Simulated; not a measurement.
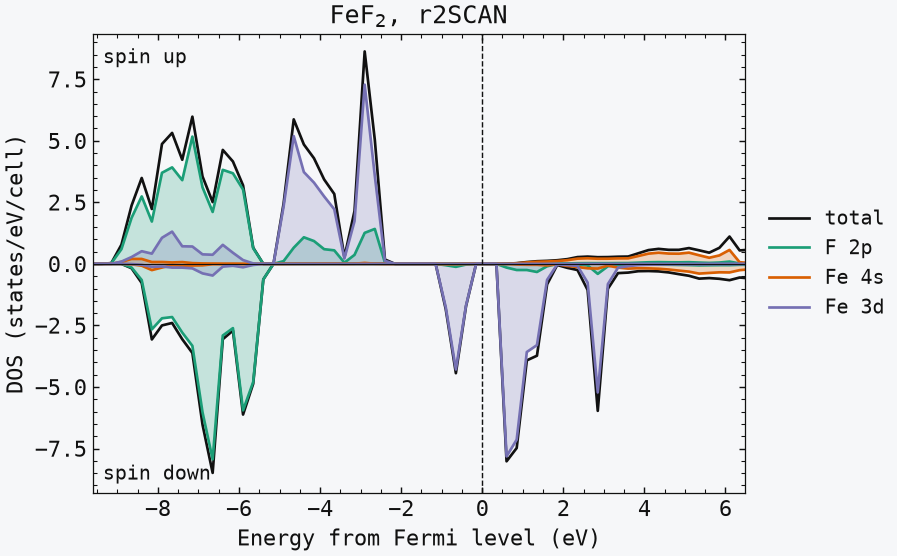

Describe the figure.

Density of states of FeF₂, space group P4_2/mnm, 6 atoms in the cell, a structure borrowed from another compound. Level of theory: DFT with r2SCAN, PAW plane waves, spin-polarised, 5×5×7 k mesh, 500 eV cutoff, Fermi-Dirac smearing of 0.1 eV. Energies are counted from the Fermi level. The partial curves are projected on Löwdin-orthogonalised atomic shells. Spin-down states are drawn negative.

There is a gap; over the k points computed it is 0.97 eV. By projected weight, the top eV of the valence band is Fe 3d almost alone; the bottom eV of the conduction band is Fe 3d almost alone. Both edges come from the same d shell, so this is a d–d gap. The two spin channels differ: the cell has a net moment of 8.0 μB, with spin up in the majority. Over the range shown, the centre of the Fe 3d weight lies 1.9 eV below the Fermi level, and about 60 % of the shell is filled. The centres of the two spins are 5.0 eV apart (the exchange splitting).

Gaps of Fe, Co and Ni magnets come out somewhat low on these PAW datasets. This magnetic state lies 6 meV an atom above the lowest one found. The structure was built from a prototype or by substitution, so it need not be a known phase. The cell is at −9 GPa in this functional.

Time and hardware: the run behind this (6 atoms in its input) took 67 s of wall time on one thread (processor not recorded). The program was a development build.
